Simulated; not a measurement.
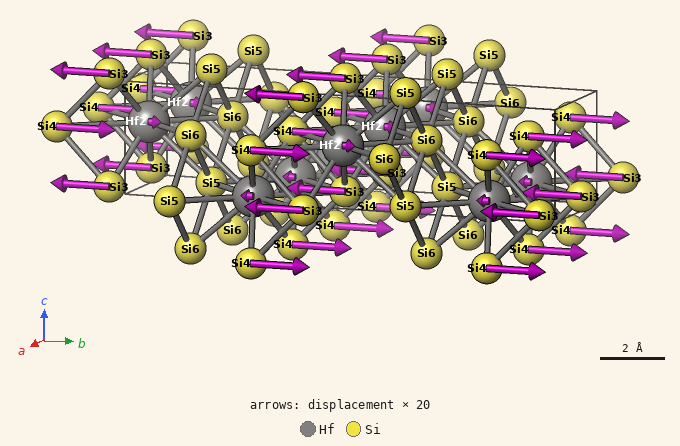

This is a relaxation of a crystal of HfSi$_{2}$ (built on the ZrSi2 type). The starting structure is drawn; purple arrows show the displacements (the part carried along by the change of the cell is left out), magnified 20 times.

The picture is a ball-and-stick view of the conventional cell (2 times the calculation's cell), repeated 2 × 1 × 1 with one cell outlined, seen slightly off an axis. Lengths and directions refer to the drawn axes.

These are results of DFT PBE, scalar-relativistic, plane waves, PAW, not measurements.

Input
```yaml
crystal:
  lattice:
    - [1.8502026362, -7.3016039691, 0.0]
    - [1.8502026362, 7.3016039691, 0.0]
    - [0.0, 0.0, 3.640881327]
  atoms:
    - { symbol: Hf, position: [0.604, 0.396, 0.25] }
    - { symbol: Hf, position: [0.396, 0.604, 0.75] }
    - { symbol: Si, position: [0.939, 0.061, 0.25] }
    - { symbol: Si, position: [0.061, 0.939, 0.75] }
    - { symbol: Si, position: [0.25, 0.75, 0.25] }
    - { symbol: Si, position: [0.75, 0.25, 0.75] }
basis:
  ecutwfc: 420
  ecutrho_ratio: 4
kpoints:
  mp_grid: { grid: [8, 8, 8] }
hamiltonian:
  xc: pbe
scf:
  occupations: { method: gaussian, width: 0.05 }
output:
  forces: true
  stress: true
  eigenvalues: true
relax:
  f_tol: 0.01
  max_steps: 60
  cell: { stress_tol: 0.04 }
```

Run as
```bash
dft run input.yaml --threads 4 --pin off --max-ram 7168MiB --backend cpu --events-out ev --progress --plain --runs-dir out
```

Q: Which element moves most?

A: Silicon: up to 0.10 Å, against 0.02 Å for hafnium.

Q: What did the optimiser do to the structure, and how much energy did it gain?

A: The energy falls by 16.0 meV per atom in 5 accepted moves (6 points after the start). Largest force component: 0.82 eV/Å at the start, 0.00065 eV/Å at the end. The pressure goes from −0.42 to 0.00 GPa. At 1 point the geometry stayed and the basis and grid were re-selected for the new cell (energy shift of less than 0.05 meV per atom at most each time). The largest moves relative to the cell, 0.10 Å, are those of Si3 and Si4. Si4 goes along +b. By element the largest moves are Si 0.10 Å, Hf 0.02 Å. The drawn cell changes at constant volume: a 3.700 → 3.672 Å (−0.8 %), b 14.603 → 14.610 Å (0.0 %), c 3.641 → 3.666 Å (+0.7 %). Some distances before and after: Si3–Si4 2.547 → 2.420 Å, Hf1–Si3 3.038 → 2.968 Å, Hf1–Si4 2.670 → 2.701 Å, Hf1–Si5 2.823 → 2.798 Å. The space group stays Cmcm (No. 63). Cost: 23 s on 4 threads of Intel(R) Xeon(R) 6975P-C (Granite Rapids), on a shared host, peak memory 0.66 GiB.
